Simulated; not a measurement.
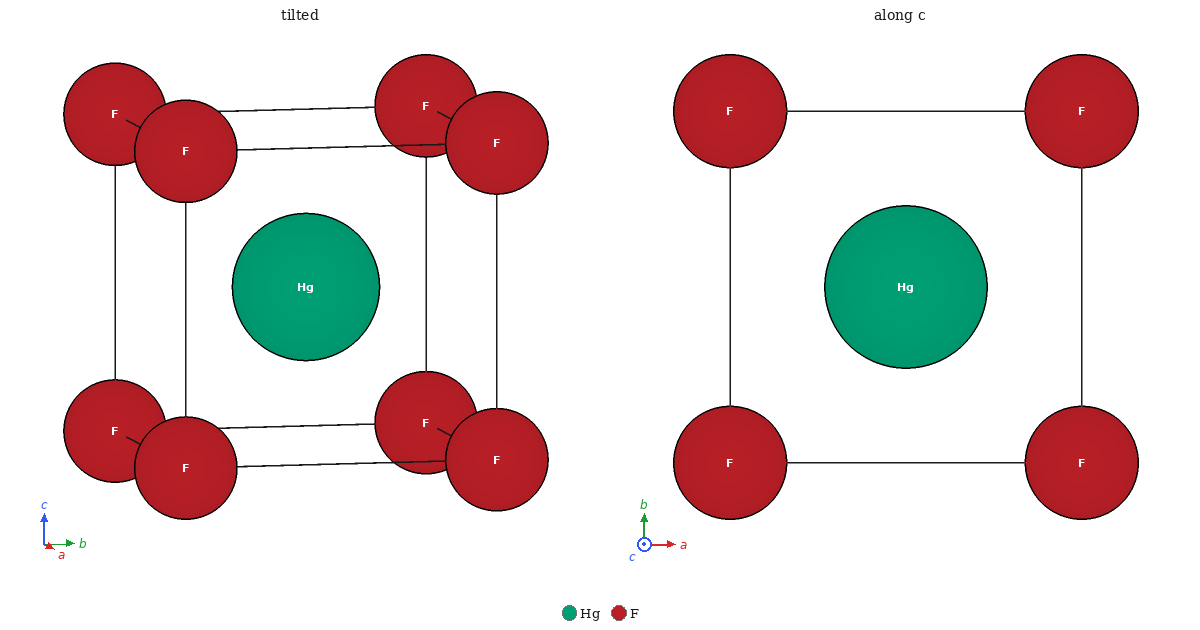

This spheres-only model is shown slightly off an axis and along the c axis. One conventional unit cell is framed, with atoms on its boundary repeated. Cell: a = 3.20 Å, b = 3.20 Å, c = 3.20 Å, α = 90.00°, β = 90.00°, γ = 90.00°.

Starting structure: a structure type filled with these elements by a generator (whether the compound takes this form wasn't checked). Earlier steps of the study may have refined or changed the cell and positions. The program was used for an electronic-structure calculation on it.

Give a description of the structure.

It has the composition HgF. The atoms follow space group Pm-3m (No. 221); the Bravais lattice is primitive cubic. The structure is of the kind named caesium chloride (CsCl, B2) type. In the cell are 1 Hg, 1 F, which makes 1 formula unit.

Results below were computed with an electronic-structure code, DFT PBE, scalar-relativistic, plane waves, PAW; the settings were a cutoff energy of 420 eV, 18×18×18 k-points, Gaussian smearing of 0.1 eV, no spin polarisation.

Is it conducting or gapped at this level?

No gap: in this calculation bands cross the Fermi level.

List the Bader charges.

Hg +0.70 e; F -0.70 e.

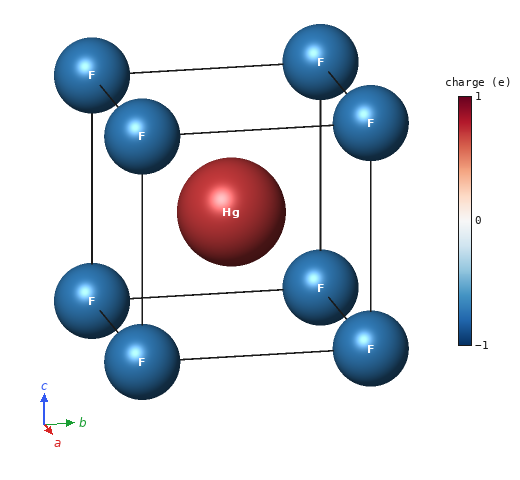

The atoms coloured by those charges. The run's cell of 2 atoms is drawn.

Is this the relaxed geometry?

Yes. All forces vanish to within 0.01 eV/Å. The pressure is 0.0 GPa, close to zero.

Timing: the PBE single point behind this (2 atoms in its input) took 18 s on one thread of Arm Neoverse V2, with a peak memory of 0.4 GiB. Command: `dft run input.yaml --threads 1 --pin off --max-ram 2048MiB --backend cpu --events-out ev --progress --plain --runs-dir out`. The host was shared, so the time is rough. The program was a development build.
